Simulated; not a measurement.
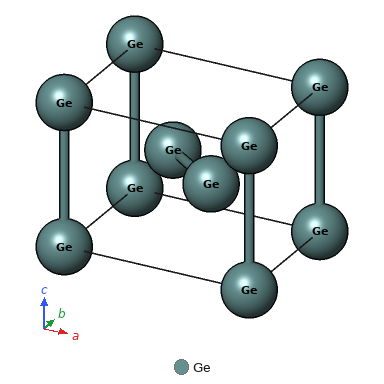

System: Ge, space group P6/mmm (No. 191). The picture shows the conventional cell.

The given structure:
```cif
data_structure
_symmetry_space_group_name_H-M 'P 1'
_symmetry_Int_Tables_number 1
_cell_length_a 4.8779
_cell_length_b 4.8779
_cell_length_c 2.7364
_cell_angle_alpha 90.000
_cell_angle_beta 90.000
_cell_angle_gamma 120.000
_cell_volume 56.39
loop_
_atom_site_label
_atom_site_type_symbol
_atom_site_fract_x
_atom_site_fract_y
_atom_site_fract_z
_atom_site_occupancy
Ge1 Ge 0.00000 0.00000 0.00000 1
Ge2 Ge 0.33333 0.66667 0.50000 1
Ge3 Ge 0.66667 0.33333 0.50000 1
```

Method: plane-wave DFT, scalar-relativistic PAW made under PBE with cores redone for the functional, no dispersion; the given relaxed cell is scaled uniformly, energy at zero smearing counts from the unscaled cell, pressure at the given Fermi-Dirac smearing is positive in compression. Level: r2SCAN, no spin polarisation.

wave cutoff 500 eV; smearing width 0.1 eV; k mesh 9×9×13.

V(given) is 18.80 Å³/atom.

Describe the result: the energy change per atom against V/V(given). The V/V(given) takes the values 0.88, 0.92, 0.96, 1.00, 1.04, 1.08, 1.12.

A third-order Birch–Murnaghan fit gives V0 = 18.80 Å³/atom, B0 = 70.7 GPa and B′ = 4.4. The energy change per atom is 75.54 meV at V/V(given) 0.88 and 48.50 meV at 1.12; the lowest computed point is at V/V(given) 1.00 (0.00 meV).

```csv
V/V(given),energy change per atom (meV)
0.88,75.54
0.92,31.14
0.96,7.27
1.00,0.00
1.04,6.13
1.08,23.01
1.12,48.50
```

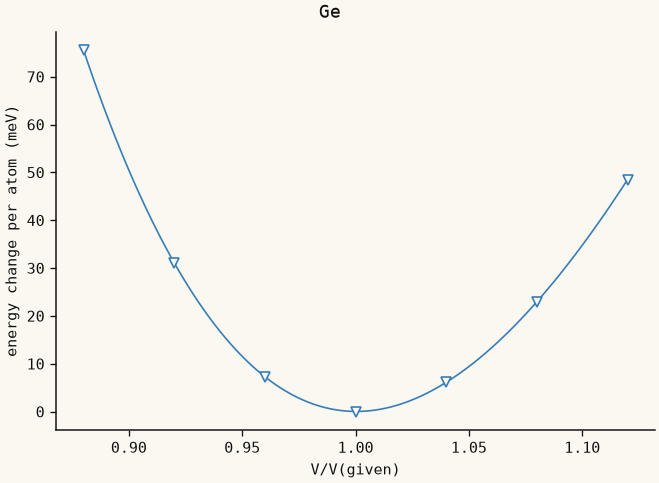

Cost: 7 timed runs behind this (r2SCAN equation of state; inputs of 3 atoms) needed 15 to 24 s of wall time each (median 23 s), on one thread of Intel Xeon Platinum 8259CL (Skylake/Cascade Lake). Launch command: `dft run input.yaml --threads 1 --pin off --max-ram 3584MiB --backend cpu --events-out ev --progress --plain --runs-dir out`. The hosts were shared, and the program was a development build.
